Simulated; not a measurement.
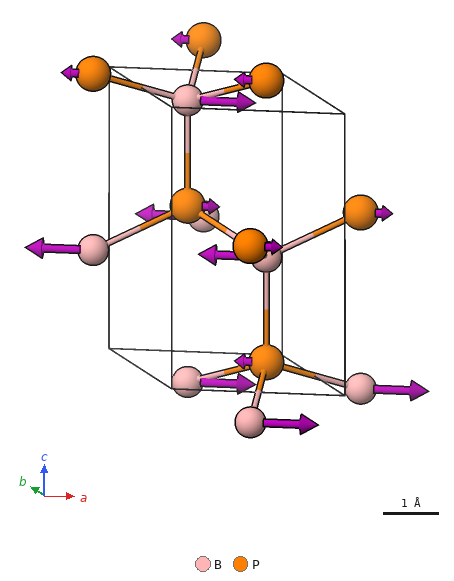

Phonons of solid BP (a generated structure), space group P6₃mc (No. 186), at the zone centre. The optical levels lie at 215 (×2), 508, 751, 755 (×2), 787, 796 (×2) cm⁻¹. One mode is drawn. Displacements are drawn as purple arrows; their common scale and sign are arbitrary. Style: ball-and-stick. Shown: the cell of the calculation, slightly off an axis.

Method: DFT PBE, scalar-relativistic, plane waves, PAW. Settings: plane-wave cutoff 420 eV; k-point mesh 12 × 12 × 6; occupations fixed; no spin polarisation.

Frequencies are those without the non-analytic (LO–TO) term.

Question: To which level does it belong?

Answer: The level at 755 cm⁻¹. This is the E₂ mode (doubly degenerate; one member of the set is drawn), optical level 4 of 6, counted from below, Raman-active by symmetry. All motion is along a; atoms of one kind move against one another, with no net shift of any sublattice; it stretches the shortest B–P bonds (1.96 Å); the kinetic energy is shared as B 76 %, P 24 %.

Run time: the PBE phonon run behind this took 3.4 min (wall time) on one thread of Intel Xeon 6975P-C (Granite Rapids), with a peak memory of 0.96 GiB. The host was shared, so the time is rough. The program was a development build.
